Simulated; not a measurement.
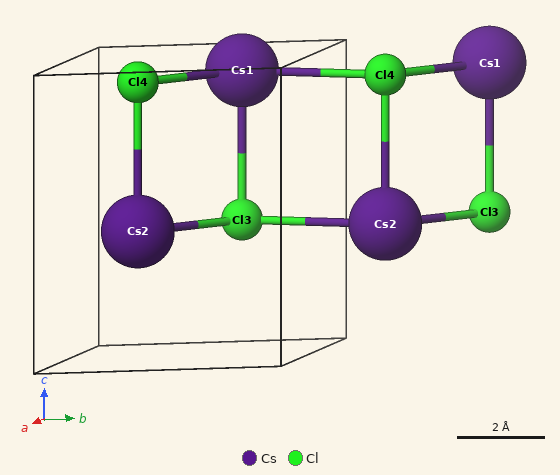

Reference structure: solid CsCl (built on the wurtzite type) at its r2SCAN-relaxed geometry. The picture is a ball-and-stick view of the cell of the calculation, repeated 1 × 2 × 1 with one cell outlined, seen slightly off an axis.

Theory: DFT, r2SCAN, plane waves, PAW. Set-up: plane-wave cutoff 500 eV; k-point mesh 6 × 6 × 4; occupations fixed; no spin polarisation.

The variant: All lengths are scaled by −3.0 % (volume −8.7 %). The atoms were relaxed with r2SCAN under that strain, and this is a single point on that geometry.

What is the effect?

Answer. Some distances before and after: Cl–Cs 3.477 → 3.373 Å, Cl–Cs 3.429 → 3.326 Å. The space group stays P6_3/mmc (No. 194). It costs 16.7 meV per atom. The pressure goes from 0.0 to 1.3 GPa. The principal stresses (compression positive) are 1.4 GPa along c and 1.2 GPa across it. All forces vanish by symmetry.

The changed structure in the same view:

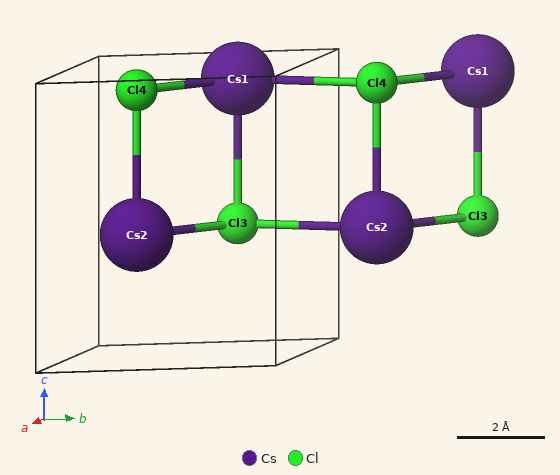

Of two timed runs behind this (r2SCAN single point; inputs of 4 atoms), the shorter took 14 s of wall time and the longer 15 s, on 2 threads of Intel Xeon Platinum 8259CL (Skylake/Cascade Lake). The hosts were shared, so the times are rough. The program was a development build.
